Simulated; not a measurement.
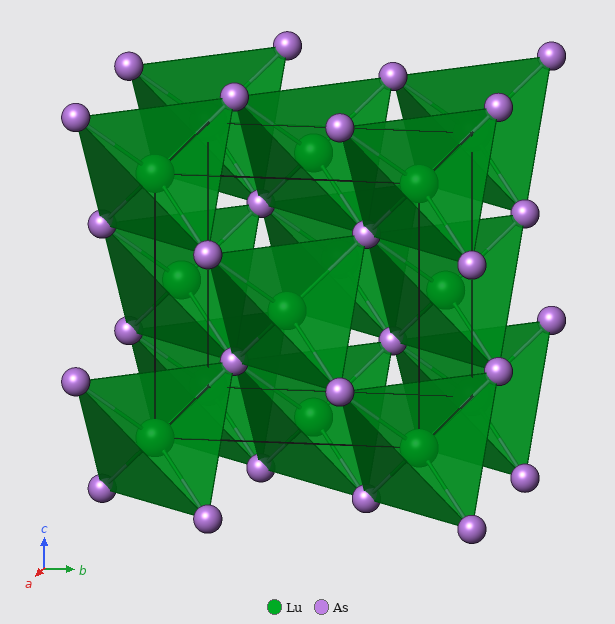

The image is a polyhedral drawing of a crystal, viewed slightly off an axis. Lines trace the edges of the conventional unit cell. Some atoms of the next cells are drawn as well.

LuAs, zinc blende (sphalerite type), space group F-43m (No. 216), a = 6.311 Å, b = 6.311 Å, c = 6.311 Å, α = 90.00°, β = 90.00°, γ = 90.00°. It goes back to a structure type filled with these elements by a generator (whether the compound takes this form wasn't checked). Earlier steps of the study may have refined or changed the cell and positions. It went into a calculation with the program.

This one geometry was computed with an electronic-structure code (DFT, plane waves, PAW) at six levels of theory: dielectric-dependent PBE0 (fraction 1/eps_inf of PBE), r2SCAN, LDA, PBE, PBE0 and Hartree-Fock. It was relaxed beforehand with r2SCAN.

> Which level gives the highest pressure at this volume, and what does that say about its equilibrium volume?

Highest: Hartree-Fock (7.7 GPa), which points to the largest equilibrium volume. Lowest, with the smallest volume: LDA (-3.0 GPa). Levels within 0.5 GPa of each other can't be told apart.

> How does the band gap change with the level of theory?

LDA: a gap of 1.54 eV, direct; PBE: a gap of 1.65 eV, direct; r2SCAN: a gap of 1.98 eV, direct; dielectric-dependent PBE0 (fraction 1/eps_inf of PBE): a gap of 2.42 eV, direct; PBE0: a gap of 3.05 eV, direct; Hartree-Fock: a gap of 7.77 eV, direct.

> Collect the results in a table.

| level | cutoff (eV) | k-mesh of the run's cell | gap (eV) | pressure (GPa) |
| --- | --- | --- | --- | --- |
| dielectric-dependent PBE0 (fraction 1/eps_inf of PBE) | 420 | 6×6×6 | 2.42 | 1.0 |
| r2SCAN | 500 | 8×8×8 | 1.98 | 0.0 |
| LDA | 420 | 8×8×8 | 1.54 | -3.0 |
| PBE | 420 | 8×8×8 | 1.65 | 1.0 |
| PBE0 | 420 | 6×6×6 | 3.05 | 1.0 |
| Hartree-Fock | 420 | 6×6×6 | 7.77 | 7.7 |

Gaps are taken on the k-mesh, the band path or extra points of each run.

Time and hardware: 6 timed runs behind this (inputs of 2 atoms) needed 5.8 s to 4.1 min of wall time each (median 2 min), on 2 threads of Arm Neoverse N1. For example: LDA single point, 5.8 s; PBE band structure, 9.6 s; r2SCAN single point, 20 s; PBE0 single point, 3.8 min. Launch command: `dft run input.yaml --threads 2 --pin off --max-ram 2211MiB --backend cpu --events-out ev --progress --plain --runs-dir out`. Each time covers all that its run computed. The hosts were shared, and the program was a development build.
